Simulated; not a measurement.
## Mending a single-point calculation on WSe₂

System: WSe₂ (R3m, 3 atoms in the cell).
Method of the first run: DFT, PBEsol, plane waves, PAW, no spin polarisation.

The structure was built on a prototype by a generator. Some settings of this run were made unusual or wrong on purpose. The geometry comes from this level: r2scan-rvv10. Text and figures count atoms from 1; the logs count them from 0 in places.

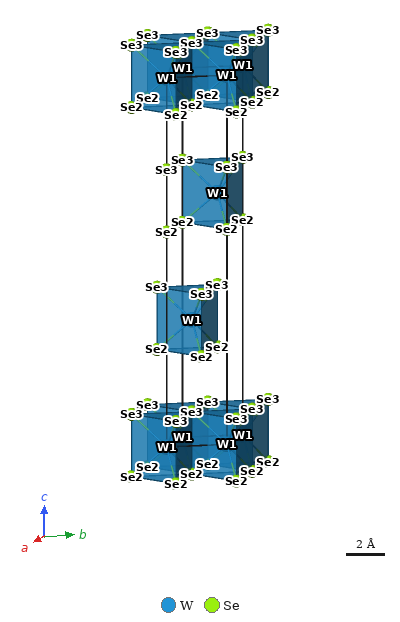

The input geometry (polyhedral view of the cell 3 times as large as that of the calculation, set on its symmetry axes, seen slightly off an axis; polyhedra are completed across the faces of the cell; atoms are numbered from 1 in the order of the input).

**Input, the first run**
```yaml
crystal:
  lattice:
    - [1.6510739566, 0.9532479933, 6.5796479446]
    - [-1.6510739566, 0.9532479933, 6.5796479446]
    - [0.0, -1.9064959866, 6.5796479446]
  atoms:
    - { symbol: W, position: [-1.83143e-05, -1.83143e-05, -1.83143e-05] }
    - { symbol: Se, position: [0.4176504316, 0.4176504316, 0.4176504316] }
    - { symbol: Se, position: [0.2490345494, 0.2490345494, 0.2490345494] }
kpoints:
  mp_grid: { grid: [2, 4, 6] }
hamiltonian:
  xc: pbesol
scf:
  occupations: { method: fixed }
  n_extra_bands: 4
output:
  forces: true
  stress: true
  eigenvalues: true
```

Launched with:
```bash
dft run input.yaml --threads 4 --pin off --max-ram 3686MiB --backend cpu --events-out ev --progress --plain --runs-dir out
```

Hardware: 4 threads of an x86-64 CPU, shared host.

**Output, shortened to warnings, some set-up lines, iterations and results (the first run)**
```
Warning: crystal.symmetry: narrowed to the stabiliser of the k-point mesh — unitary ops 6 → 1; excluded 5 operations that carry a point of the 2×4×6 mesh (shift [0, 0, 0]) off the mesh (the run samples exactly the mesh kpoints.mp_grid names, as under crystal.symmetry.detect: false, and its converged state has the mesh's symmetry, not the crystal's; ε∞, the Born charges and the force constants of …
Basis set: ecut = 420 eV, 1239 PW (Γ), FFT grids on a1−a3, a2−a3, a3, exchange–correlation on 48×48×96 points (8 copies of the dense FFT grid, shifted against one another)
Symmetry: 1 space group operations
k-points: 28 of 48 (time reversal used)
Initial density: superposition of atomic densities (neutral atoms: chi_scale 0, normalization atom), corrected by the library's trained network
[...]
SCF iter   1: F=—  HF=-21106.767698 eV  |F-HF|=—  |Δ(HF+E_count)|=         —  Δρ=5.11e-3  dr2=1.46e-2  ethr=1.77e-3  ⟨swp⟩=4.8  Hψ=2636  notcnv=0  defer=50
SCF iter   2: F=—  HF=-21106.768493 eV  |F-HF|=—  |Δ(HF+E_count)|=   7.95e-4  Δρ=2.71e-3  dr2=1.68e-3  ethr=3.16e-5  ⟨swp⟩=2.1  Hψ=1247  notcnv=0  defer=55
SCF iter   3: F=—  HF=-21106.769326 eV  |F-HF|=—  |Δ(HF+E_count)|=   8.33e-4  Δρ=1.44e-3  dr2=4.94e-4  ethr=3.64e-6  ⟨swp⟩=2.8  Hψ=1186  notcnv=0  defer=56
SCF iter   4: F=—  HF=-21106.769716 eV  |F-HF|=—  |Δ(HF+E_count)|=   3.90e-4  Δρ=1.07e-4  dr2=1.19e-5  ethr=1.07e-6  ⟨swp⟩=2.0  Hψ=1064  notcnv=0  defer=56
SCF iter   5: F=—  HF=-21106.769720 eV  |F-HF|=—  |Δ(HF+E_count)|=   4.00e-6  Δρ=2.94e-5  dr2=9.59e-7  ethr=2.58e-8  ⟨swp⟩=2.0  Hψ=1336  notcnv=0  defer=4
SCF iter   6: F=—  HF=-21106.769720 eV  |F-HF|=—  |Δ(HF+E_count)|=   1.63e-7  Δρ=1.37e-5  dr2=1.66e-7  ethr=2.17e-10  ⟨swp⟩=7.6  Hψ=4055  notcnv=0
SCF iter   7: F=-21106.769720 eV  HF=-21106.769720 eV  |F-HF|=1.93e-8  |Δ(HF+E_count)|=   4.93e-8  Δρ=5.25e-6  dr2=3.13e-8  ethr=2.17e-10  ⟨swp⟩=5.0  Hψ=3015  notcnv=0
SCF 1 converged in 7 iterations: F = -21106.769720 eV  dr2 = 3.13e-8
SCF converged after 7 iterations
Free energy (F): -21106.769720 eV
Harris-Foulkes:  -21106.769720 eV  (|F-HF|=1.93e-8)
Internal energy: -21106.769720 eV  (E = F + TS)
E sigma→0 (E₀):  -21106.769720 eV
Fermi energy:    12.429388 eV
--- Per-component energies (eV) ---
  E_band       = -865.809549
  E_kinetic    = 689.053450
  E_local      = -5902.451525  (includes V_loc(G=0)·N_el)
  E_nonlocal   = -1180.948972
  E_hartree    = 2828.570115
  E_xc         = -472.694503
  E_vxc        = -435.912042  (∫ρ·V_xc dr)
  E_paw        = -12172.358913  (= ΣΔE_a)
  E_vpaw       = 307.305911  (= ΣTr[D̂ρ^β])
  E_aug_tail   = -0.001259  (compensation charges beyond the density's cutoff)
  E_ewald      = -4898.176807
  E_core_change = 2.238693  (= ΣΔE_core)
  E_smearing   = -0.000000  (= −TS)
  E_closure    = -0.000000  (closes the sum)
  Σ components = -21106.769720   (vs F -21106.769720, Δ=0.00e0)
--- Forces (eV/Å), atoms counted from 1 ---
  atom   1  W     -0.01523708    -0.02271032    -0.00150574
  atom   2  Se    -0.00782570     0.00200660    -0.06030081
  atom   3  Se     0.02306321     0.02070247     0.06180469
  max |Σ_I F_I| component: 1.87e-6 eV/Å
--- Stress (GPa, compression-positive) ---
       -2.198007       0.084822      -0.011871
        0.084822      -2.111884      -0.017707
       -0.011872      -0.017707      -0.416215
  P = ⅓ Tr σ = -1.5754 GPa (-15.754 kbar)
```

### What went wrong, and how is the input to be mended?

Some settings of this run were drawn to be unusual or wrong. It converged; results that depend on the unusual settings are not reference values. The program warns: the k-point mesh lowers the symmetry that the run can use.

A run of the same system that converges differs from this input as follows (lines with − go, lines with + come):
```diff
-  mp_grid: { grid: [2, 4, 6] }
+  mp_grid: { grid: [6, 6, 6] }
```

**Output, shortened to warnings, some set-up lines, iterations and results (the second run)**
```
Basis set: ecut = 420 eV, 1239 PW (Γ), FFT grids on a1−a3, a2−a3, a3, exchange–correlation on 48×48×96 points (8 copies of the dense FFT grid, shifted against one another)
Symmetry: 6 space group operations
k-points: 32 of 216 (time reversal used)
Initial density: superposition of atomic densities (neutral atoms: chi_scale 0, normalization atom), corrected by the library's trained network
[...]
SCF iter   1: F=—  HF=-21106.750202 eV  |F-HF|=—  |Δ(HF+E_count)|=         —  Δρ=5.04e-3  dr2=1.28e-2  ethr=1.77e-3  ⟨swp⟩=4.8  Hψ=3067  notcnv=0  defer=54
SCF iter   2: F=—  HF=-21106.751238 eV  |F-HF|=—  |Δ(HF+E_count)|=   1.04e-3  Δρ=2.69e-3  dr2=1.62e-3  ethr=2.78e-5  ⟨swp⟩=2.3  Hψ=1483  notcnv=0  defer=62
SCF iter   3: F=—  HF=-21106.752097 eV  |F-HF|=—  |Δ(HF+E_count)|=   8.60e-4  Δρ=1.42e-3  dr2=4.67e-4  ethr=3.52e-6  ⟨swp⟩=2.3  Hψ=1143  notcnv=0  defer=64
SCF iter   4: F=—  HF=-21106.752489 eV  |F-HF|=—  |Δ(HF+E_count)|=   3.92e-4  Δρ=1.07e-4  dr2=1.28e-5  ethr=1.02e-6  ⟨swp⟩=2.0  Hψ=1216  notcnv=0  defer=64
SCF iter   5: F=—  HF=-21106.752493 eV  |F-HF|=—  |Δ(HF+E_count)|=   4.07e-6  Δρ=2.97e-5  dr2=1.00e-6  ethr=2.78e-8  ⟨swp⟩=2.0  Hψ=1492  notcnv=0  defer=1
SCF iter   6: F=—  HF=-21106.752494 eV  |F-HF|=—  |Δ(HF+E_count)|=   5.55e-7  Δρ=1.35e-5  dr2=1.99e-7  ethr=2.17e-10  ⟨swp⟩=7.6  Hψ=4631  notcnv=0
SCF iter   7: F=-21106.752494 eV  HF=-21106.752494 eV  |F-HF|=2.66e-8  |Δ(HF+E_count)|=   6.45e-8  Δρ=5.74e-6  dr2=2.98e-8  ethr=2.17e-10  ⟨swp⟩=5.0  Hψ=3625  notcnv=0
SCF 1 converged in 7 iterations: F = -21106.752494 eV  dr2 = 2.98e-8
SCF converged after 7 iterations
Free energy (F): -21106.752494 eV
Harris-Foulkes:  -21106.752494 eV  (|F-HF|=2.66e-8)
Internal energy: -21106.752494 eV  (E = F + TS)
E sigma→0 (E₀):  -21106.752494 eV
Fermi energy:    12.426297 eV
--- Per-component energies (eV) ---
  E_band       = -865.789689
  E_kinetic    = 689.092078
  E_local      = -5902.453571  (includes V_loc(G=0)·N_el)
  E_nonlocal   = -1180.960596
  E_hartree    = 2828.563867
  E_xc         = -472.703531
  E_vxc        = -435.922325  (∫ρ·V_xc dr)
  E_paw        = -12172.351369  (= ΣΔE_a)
  E_vpaw       = 307.323473  (= ΣTr[D̂ρ^β])
  E_aug_tail   = -0.001259  (compensation charges beyond the density's cutoff)
  E_ewald      = -4898.176807
  E_core_change = 2.238693  (= ΣΔE_core)
  E_smearing   = -0.000000  (= −TS)
  E_closure    = -0.000000  (closes the sum)
  Σ components = -21106.752494   (vs F -21106.752494, Δ=0.00e0)
--- Forces (eV/Å), atoms counted from 1 ---
  atom   1  W      0.00000000     0.00000000     0.00146924
  atom   2  Se    -0.00000000    -0.00000000    -0.03891587
  atom   3  Se     0.00000000    -0.00000000     0.03746272
  max |Σ_I F_I| component: 1.61e-5 eV/Å
--- Stress (GPa, compression-positive) ---
       -2.054301       0.000000       0.000000
        0.000000      -2.054301      -0.000000
        0.000000       0.000000      -0.254595
  P = ⅓ Tr σ = -1.4544 GPa (-14.544 kbar)
```

**The two runs side by side**

| quantity | the first run | the second run |
| --- | --- | --- |
| outcome | converged | converged |
| free energy per atom (eV) | −7035.5899 | −7035.5842 |
| gap on the mesh (eV) | 1.15 | 1.05 |
| pressure (GPa) | −1.58 | −1.45 |
| largest force (eV/Å) | 0.069 | 0.039 |
| SCF iterations | 7 | 7 |
| irreducible k-points | 28 | 32 |
| plane waves at Γ | 1239 | 1239 |
| wall time (shared host) | 4.1 s | 4.4 s |

The free energy of the second run is 5.7 meV per atom higher, which measures how much it depends on this numerical setting. The gap on the mesh goes from 1.15 to 1.05 eV. The largest force goes from 0.069 to 0.039 eV/Å. The number of SCF iterations is the same. The irreducible k-points go from 28 to 32.

Notes on the second run: Spin–orbit coupling is left out, which matters for W.
